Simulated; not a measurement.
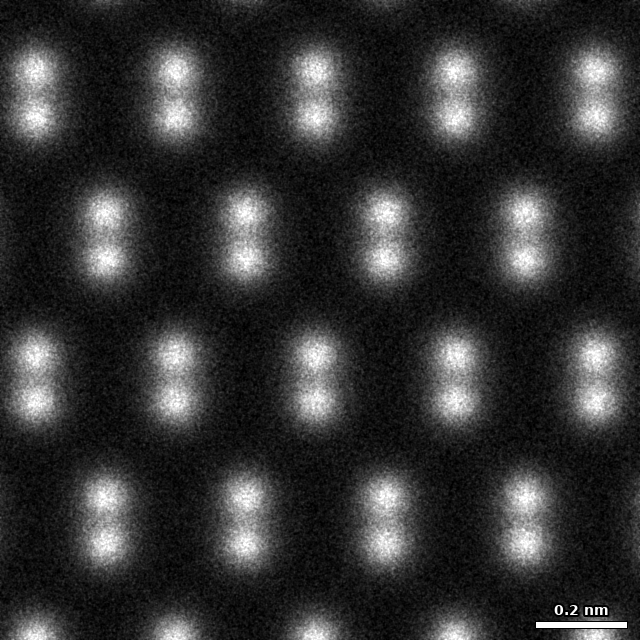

iDPC-like image of a crystal. Simulated as the projected potential of neutral atoms (B = 0.3 Å²) blurred by a 0.55 Å probe, the thin-sample limit of integrated differential phase contrast. Shot noise was added.

**What two-dimensional lattice does the image show, and how large is its cell?**

The pattern repeats on a centred rectangular net of 3.1 × 6.3 Å.

**What is the plane group of the image?**

c2mm: perpendicular mirror lines on a centred net, with further twofold points between them.

**How many columns does the smallest repeating cell hold, and how many levels of brightness?**

2 columns in the primitive cell of 9.9 Å², all of one brightness.

The crystal is Pr (P6_3/mmc, No. 194) seen along [101]. Model: the geometry given to an electronic-structure calculation, possibly off equilibrium; the starting structure was generated, so it need not be a known form of this composition.

Cost: the PBE+U single point behind this (2 atoms in its input) needed 8.8 s of wall time on 4 threads (processor not recorded). The program was a development build.
